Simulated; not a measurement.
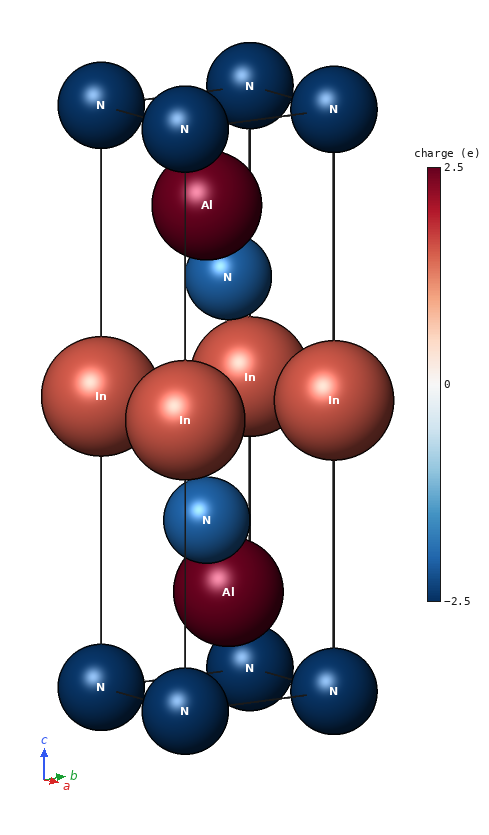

Crystal structure, spheres-only style, seen slightly off an axis. The outline marks the simulation cell. The atoms of this Al₂InN₃ cell are coloured by their Bader charge.

All computed values are from DFT PBE, scalar-relativistic, plane waves, PAW. Settings: plane-wave cutoff 420 eV, a 12×12×4 grid in reciprocal space, Gaussian smearing of 0.02 eV, no spin polarisation.

**Summarise the charge transfer.**

Most positive: Al; most negative: N. Charges: about Al +2.5 e; In +1.5 e; N -2.4 to -2.0 e. The transfer is large, as in an ionic solid.

Its origin is a structure type filled with these elements by a generator (whether the compound takes this form wasn't checked). Earlier steps of the study may have refined or changed the cell and positions. It was the input of a calculation with the program.

The PBE single point behind this (6 atoms in its input) needed 60 s of wall time on one thread of Arm Neoverse V2, with a peak memory of 0.46 GiB. The host was shared with other jobs. The program was a development build.
